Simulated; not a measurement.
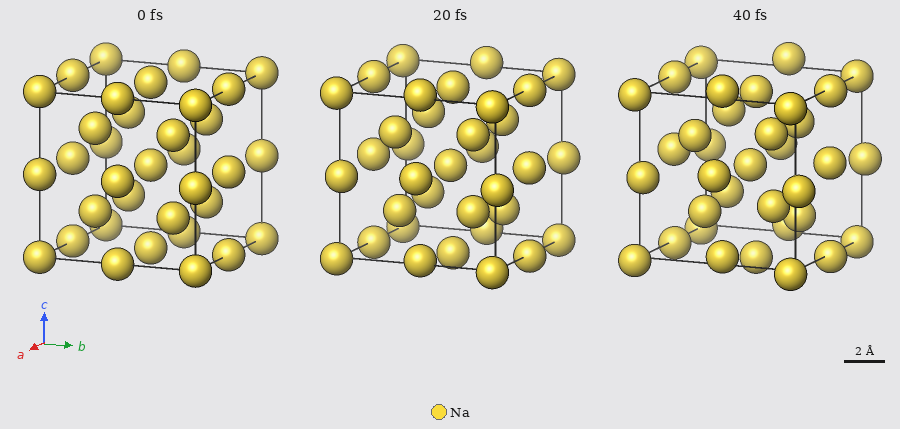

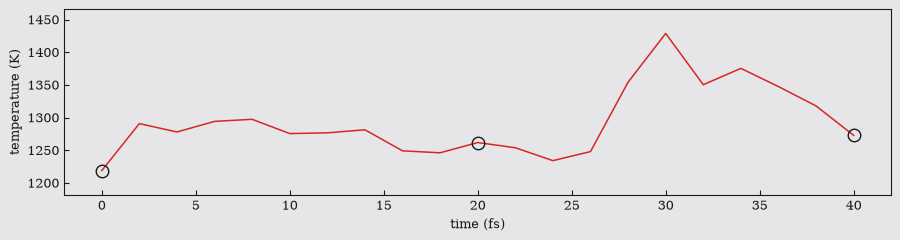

A Born-Oppenheimer molecular dynamics run of a 16-atom cell of Na, 40 fs long. The cell was cut from the bcc crystal. Frames and the history of the run. Style: spheres-only. Shown: the simulation cell, slightly off an axis.

Computed with an electronic-structure code, DFT PBE-D3(BJ), scalar-relativistic, plane waves, PAW. Set-up: plane-wave cutoff 420 eV; k-point mesh 2 × 2 × 2; Fermi-Dirac smearing 0.002 eV; volume 1.05 times that of the reference cell; Langevin thermostat (NVT); set temperature 1300 K; time step 2 fs; friction 0.005 per fs.

Input file:
```yaml
crystal:
  lattice:
    - [8.598713, 0.0, 0.0]
    - [0.0, 8.598713, 0.0]
    - [0.0, 0.0, 8.598713]
  atoms:
    - { symbol: Na, position: [0.0, 0.0, 0.0] }
    - { symbol: Na, position: [0.5, 0.0, 0.0] }
    - { symbol: Na, position: [0.0, 0.5, 0.0] }
    - { symbol: Na, position: [0.0, 0.0, 0.5] }
    - { symbol: Na, position: [0.25, 0.25, 0.25] }
    - { symbol: Na, position: [0.5, 0.5, 0.0] }
    - { symbol: Na, position: [0.5, 0.0, 0.5] }
    - { symbol: Na, position: [0.75, 0.25, 0.25] }
    - { symbol: Na, position: [0.0, 0.5, 0.5] }
    - { symbol: Na, position: [0.25, 0.75, 0.25] }
    - { symbol: Na, position: [0.25, 0.25, 0.75] }
    - { symbol: Na, position: [0.5, 0.5, 0.5] }
    - { symbol: Na, position: [0.75, 0.75, 0.25] }
    - { symbol: Na, position: [0.75, 0.25, 0.75] }
    - { symbol: Na, position: [0.25, 0.75, 0.75] }
    - { symbol: Na, position: [0.75, 0.75, 0.75] }
basis:
  ecutwfc: 420.0
kpoints:
  mp_grid: { grid: [2, 2, 2] }
hamiltonian:
  xc: pbe
  dispersion: d3bj
scf:
  occupations: { method: fermi_dirac, width: 0.002 }
  lower_state_search: "off"
md:
  timestep: 2
  n_steps: 20
  ensemble: nvt_langevin
  temperature: 1300.0
  initial_velocities: maxwell_boltzmann
  seed: 20021
  friction: 0.005
```

Command:
```bash
dft run input.yaml --threads 2 --pin off --max-ram 5120MiB --backend cpu --events-out ev --progress --plain --runs-dir out
```

Describe the run.

Answer. In the second half of the run the atoms are, in the root-mean-square, this far from where they began (common drift taken out): Na 0.35 Å. The run lasts only 40 fs, too short to tell vibration from diffusion. The mean temperature in the second half is 1313 K (standard deviation 60 K). The potential energy still changes at the end, so equilibrium isn't shown. The potential energy in the second half lies on average 28.3 meV per atom above the first frame. The smearing is very narrow for so coarse a k-point mesh, which makes the forces of a metal noisy.

The run took about 14 core-minutes on a shared host.
